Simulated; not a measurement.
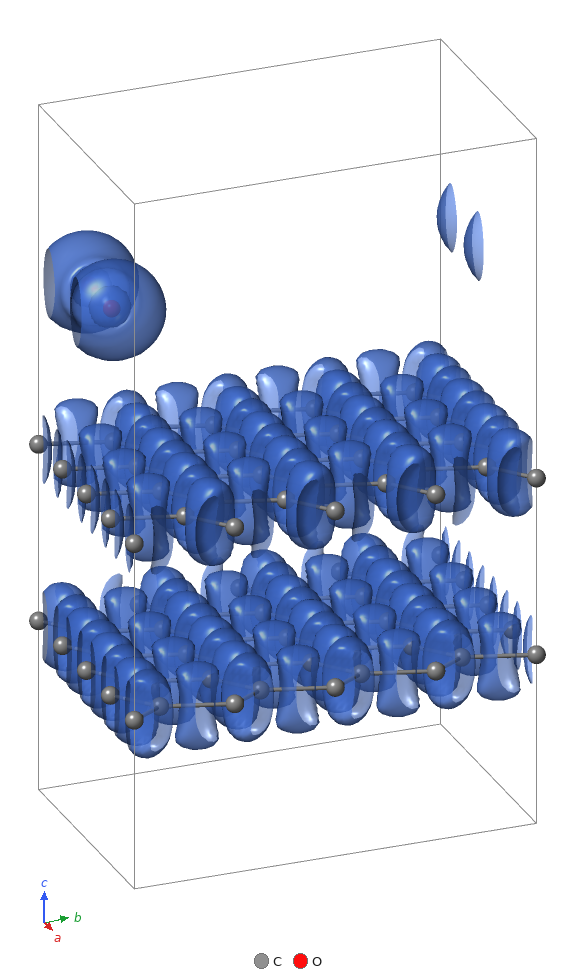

C65O2 (slab). Isosurface of the electron localisation function at 0.7 (blue), seen slightly off an axis. Core shells and regions of very low density are left out. Sticks mark near contacts.

The calculation used DFT PBE+D3(BJ), scalar-relativistic, plane waves, PAW.

Core electrons are frozen (PAW), and the valence fields are smoothed inside the atomic spheres.

Describe the localisation domains.

Answer. At this value the surface marks out 96 regions between bonded C–C atoms (shared pairs) and two regions on O in which the atom's valence shell and bonds are merged, counted in one cell of 67 atoms. Counts are for one cell; the picture repeats the cell along the surface.

Values along some short contacts:
C–O (1.17 Å): the ELF peaks at about 0.85 between the atoms (inside overlapping PAW spheres, so only a guide): a short, multiple covalent bond. C–C (1.42 Å): the ELF peaks at about 0.95 between the atoms: a covalent bond.

Run time: the PBE+D3(BJ) relaxation behind this (67 atoms in its input) took 7.1 min (wall time) on 8 threads of AMD EPYC 7R13 (Zen 3), with a peak memory of 8.2 GiB. The host was shared, so the time is rough. The program was a development build.
